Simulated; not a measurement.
# Calculations on Zn33S32

**1. Relaxation**

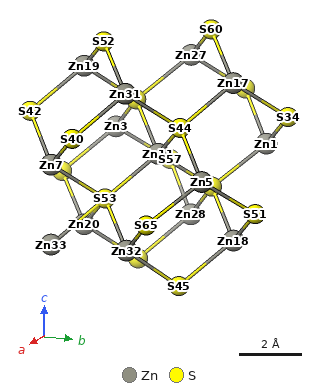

Starting structure of a defect cell of composition Zn₃₃S₃₂ (cell charge +1). The picture is a ball-and-stick view of the atoms within 5.0 Å of the atom that moves most (axes of the cell of the calculation (origin shifted)), seen slightly off an axis.

Theory: DFT, PBEsol, PAW, plane waves.

(plane-wave cutoff 420 eV; k-point mesh 1 × 1 × 1; mesh shifted by (0.25, 0.25, 0.25); collinear spin; atoms relaxed in a fixed cell; force threshold 0.03 eV/Å; at most 80 steps)

```
CELL_PARAMETERS angstrom
10.71254 0.00000 0.00000
0.00000 10.71254 0.00000
0.00000 0.00000 10.71254
ATOMIC_POSITIONS crystal
Zn 0.99805 0.99996 0.99608
Zn 0.00120 0.99956 0.49923
Zn 0.99955 0.49930 0.99720
Zn 0.99908 0.49902 0.49989
Zn 0.49675 0.00268 0.99698
Zn 0.49925 0.00002 0.50082
Zn 0.49872 0.50224 0.99874
Zn 0.50200 0.49670 0.50180
Zn 0.24771 0.24612 0.00215
Zn 0.24907 0.25097 0.50159
Zn 0.25189 0.75073 0.99923
Zn 0.25136 0.75063 0.49931
Zn 0.74939 0.25032 0.00137
Zn 0.74878 0.24708 0.50033
Zn 0.75065 0.75050 0.99884
Zn 0.75188 0.74911 0.49894
Zn 0.25008 0.99970 0.24879
Zn 0.24917 0.99992 0.75132
Zn 0.24974 0.50276 0.25015
Zn 0.24990 0.50358 0.75011
Zn 0.75092 0.00182 0.25494
Zn 0.75162 0.99977 0.74858
Zn 0.75125 0.49658 0.24993
Zn 0.75117 0.49989 0.74928
Zn 0.99955 0.24890 0.24641
Zn 0.99991 0.25197 0.75086
Zn 0.99858 0.74969 0.24950
Zn 0.99695 0.74770 0.74548
Zn 0.49990 0.24966 0.24779
Zn 0.49748 0.24922 0.74928
Zn 0.50140 0.75024 0.24966
Zn 0.49423 0.75125 0.75297
Zn 0.49736 0.50144 0.74601
S 0.12333 0.12637 0.12413
S 0.12306 0.12696 0.62489
S 0.12448 0.62165 0.12623
S 0.12471 0.62795 0.62473
S 0.62420 0.12550 0.12379
S 0.62501 0.12427 0.62646
S 0.62361 0.62689 0.12397
S 0.62293 0.62712 0.62470
S 0.37058 0.37643 0.12403
S 0.37307 0.37692 0.62559
S 0.37165 0.87631 0.12354
S 0.37629 0.87392 0.62530
S 0.87741 0.37706 0.12591
S 0.87549 0.37659 0.62149
S 0.87433 0.87491 0.12644
S 0.87788 0.87683 0.62546
S 0.37369 0.11867 0.37362
S 0.37396 0.12735 0.87910
S 0.37659 0.62386 0.37116
S 0.37373 0.62739 0.87479
S 0.87507 0.12640 0.37424
S 0.87751 0.12464 0.87621
S 0.87746 0.62416 0.37533
S 0.87629 0.62565 0.87781
S 0.12696 0.37283 0.37328
S 0.12653 0.37562 0.87448
S 0.12585 0.87200 0.37436
S 0.12323 0.87329 0.87734
S 0.62602 0.37381 0.37564
S 0.62409 0.37237 0.87370
S 0.62473 0.87657 0.37162
S 0.62370 0.87379 0.87701
```

Q: What does the optimiser find from here?

A: After 4 geometry steps the energy has fallen by 0.979 eV per cell of the calculation. The largest force component goes from 1.4 to 0.018 eV/Å. The atom that moves furthest is Zn11 (0.17 Å along [−3 2 2]). By element the largest moves are Zn 0.17 Å, S 0.12 Å. The lattice vectors keep their values. Some distances before and after: Zn32–S53 2.265 → 2.419 Å, Zn7–S53 2.314 → 2.419 Å, Zn20–S53 2.303 → 2.389 Å, Zn33–S53 2.340 → 2.422 Å. Bond angles that change, for instance: Zn1–S61–Zn11 111.8° → 105.4°, Zn11–S44–Zn17 111.2° → 105.8°, S44–Zn11–S53 111.1° → 106.2°.

After the run, drawn alike:

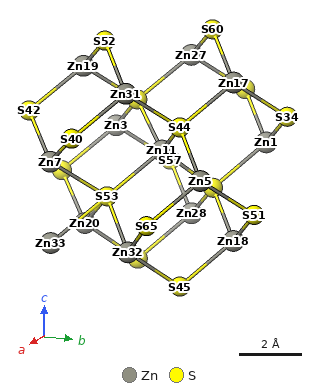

Limits of the set-up: the cell is charged, on a uniform background, and energies carry no finite-size correction.

**2. Relaxation**

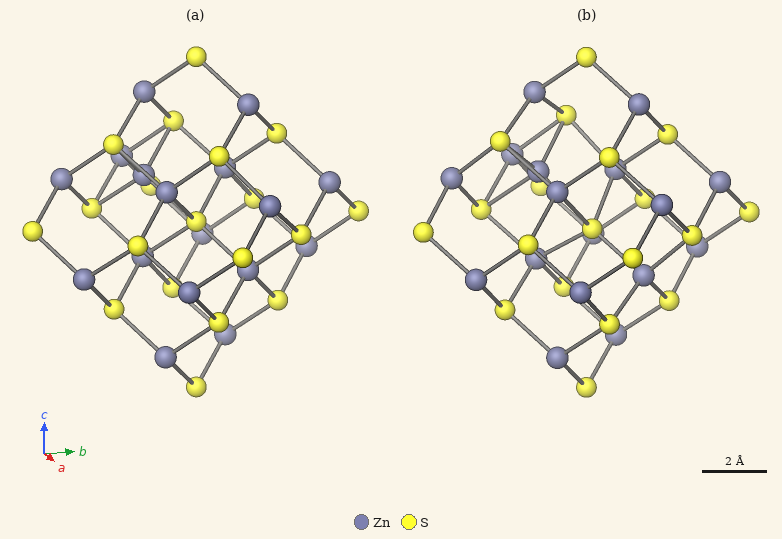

The structure of a defect cell of composition Zn33S32 before (left) and after (right) a relaxation, at one scale.

Style: ball-and-stick. Shown: the atoms within 5.8 Å of the atom that moves most (axes of the cell of the calculation (origin shifted)), slightly off an axis.

The calculation used DFT, PBEsol, PAW, plane waves. Settings: plane-wave cutoff 420 eV; k-point mesh 1 × 1 × 1; mesh shifted by (0.25, 0.25, 0.25); no spin polarisation; atoms relaxed in a fixed cell; force threshold 0.03 eV/Å; at most 80 steps.

**What changed between the two?**

The atom that moves furthest is an S atom (0.28 Å roughly along [2 2 −3]). Largest moves by element: S 0.28 Å, Zn 0.26 Å. The lattice vectors keep their values. Some distances before and after: S–Zn 2.284 → 2.535 Å, S–Zn 2.305 → 2.553 Å, S–Zn 2.340 → 2.554 Å, S–Zn 2.265 → 2.446 Å. Among the angles between lasting bonds that change: S–Zn–S 108.7° → 122.1°, S–Zn–S 109.8° → 122.2°, Zn–S–Zn 71.5° → 61.8°. After 5 geometry steps the energy has fallen by 1.300 eV per cell of the calculation. Largest force component: 1.3 eV/Å at the start, 0.027 eV/Å at the end.

**3. Defect**

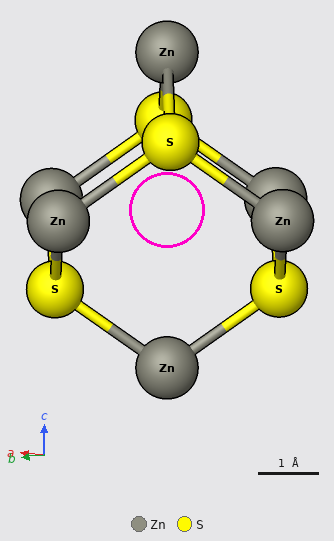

Perfect ZnS. The picture is a ball-and-stick view of the atoms within 3.8 Å of one point, seen from a free direction.

Computed with an electronic-structure code, DFT, PBEsol, PAW, plane waves. Set-up: plane-wave cutoff 420 eV; k-point mesh 1 × 1 × 1; mesh shifted by (0.25, 0.25, 0.25); collinear spin. Fermi-Dirac smearing of 0.01 eV. A uniform background neutralises the charged cell. The axes drawn are those of the host's conventional cell.

An extra zinc atom is put between the host's atoms (an interstitial) at the ringed place, in charge state +1. The supercell has 64 sites, and the atoms are relaxed at the host's cell.

Predict the relaxed surroundings of the defect.

Answer. The Zn atom starts at a place that has, in the undisturbed host, about 4 S at 2.32 Å, 6 Zn at 2.67 to 2.68 Å around it and ends with 4 S at 2.42 to 2.43 Å, 6 Zn at 2.74 to 2.81 Å. Of the host's atoms, a zinc atom moves furthest from its site, by 0.16 Å. The Zn atom itself moves about 0.09 Å from where it was put, the exact value depending on how a shift of the host is counted. The cell's net moment is 1.00 μB.

The relaxed defect, seen from the same direction:

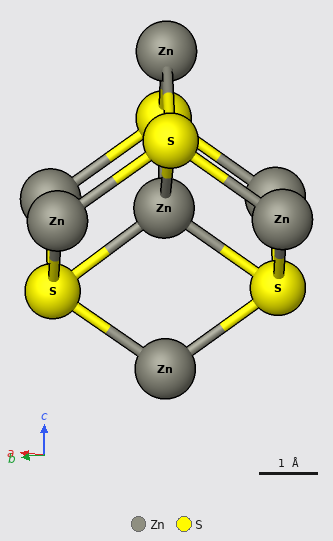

Limits of the set-up: the cell is charged, on a uniform background, and energies carry no finite-size correction.

Run times: of two timed runs behind this (PBEsol relaxation; inputs of 65 atoms), the shorter took 4.3 s of wall time and the longer 4.8 s, on one NVIDIA GB200 GPU, with 8 threads of Arm Neoverse V2. Launch command: `dft run in.yaml --threads 8 --pin off --max-ram 118750MiB --runs-dir r --events-out ev --progress --plain --backend cuda --devices 0, --max-vram 170GiB`. The machines were shared with other jobs. The program was a development build.
